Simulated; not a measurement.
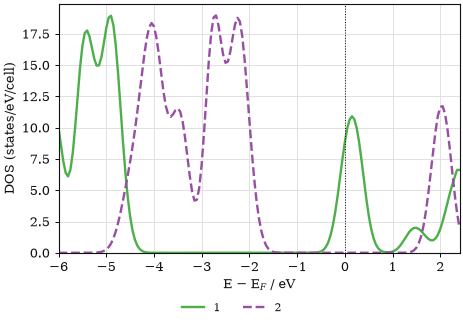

Densities of states of two runs on Rb2ZrCl6, space group Fm-3m (No. 225), 9 atoms in the cell, each from its own Fermi level, built from the levels of each run's k mesh with Gaussians 0.4 eV wide, which blur the band edges.

Input of the base run:

```
crystal:
  lattice:
    - [0.0, 5.205232, 5.205232]
    - [5.205232, 0.0, 5.205232]
    - [5.205232, 5.205232, 0.0]
  atoms:
    - { symbol: Zr, position: [0.0, 0.0, 0.0] }
    - { symbol: Rb, position: [0.25, 0.25, 0.25] }
    - { symbol: Rb, position: [0.75, 0.75, 0.75] }
    - { symbol: Cl, position: [0.765, 0.235, 0.235] }
    - { symbol: Cl, position: [0.235, 0.765, 0.235] }
    - { symbol: Cl, position: [0.235, 0.765, 0.765] }
    - { symbol: Cl, position: [0.765, 0.235, 0.765] }
    - { symbol: Cl, position: [0.235, 0.235, 0.765] }
    - { symbol: Cl, position: [0.765, 0.765, 0.235] }
  symmetry: { tolerance: 0.0003 }
kpoints:
  mp_grid: { grid: [3, 3, 3], shift: [0, 0, 0] }
magnetization:
  spin_polarized: false
scf:
  occupations: { method: cold, width: 0.075 }
hamiltonian:
  pseudopotentials: { kind: paw }
  xc: pbe
basis:
  ecutwfc: 420
output:
  forces: true
  stress: true
  eigenvalues: true
```

Run as:
```bash
dft run input.yaml --threads 1 --pin off --max-ram 2560MiB --backend cpu --events-out ev --progress --plain --runs-dir out
```

The second run changes total_charge from the default to -1.

Q: Which curve is the changed run?

A: Curve 1. The base run has a gap of 3.75 eV on its mesh; the changed run has no gap on its mesh. The added electron puts the Fermi level into the conduction band.

On the base run: The structure was built from a prototype or by substitution, so it need not be a known phase. The atoms aren't at rest in this cell (largest force 0.5 eV/Å), so the relaxed material can differ.

Cost: of two timed runs behind this (inputs of 9 atoms), the shorter took 3.3 s of wall time and the longer 4.5 s, on one thread of Arm Neoverse V2. The hosts were shared with other jobs. The program was a development build.
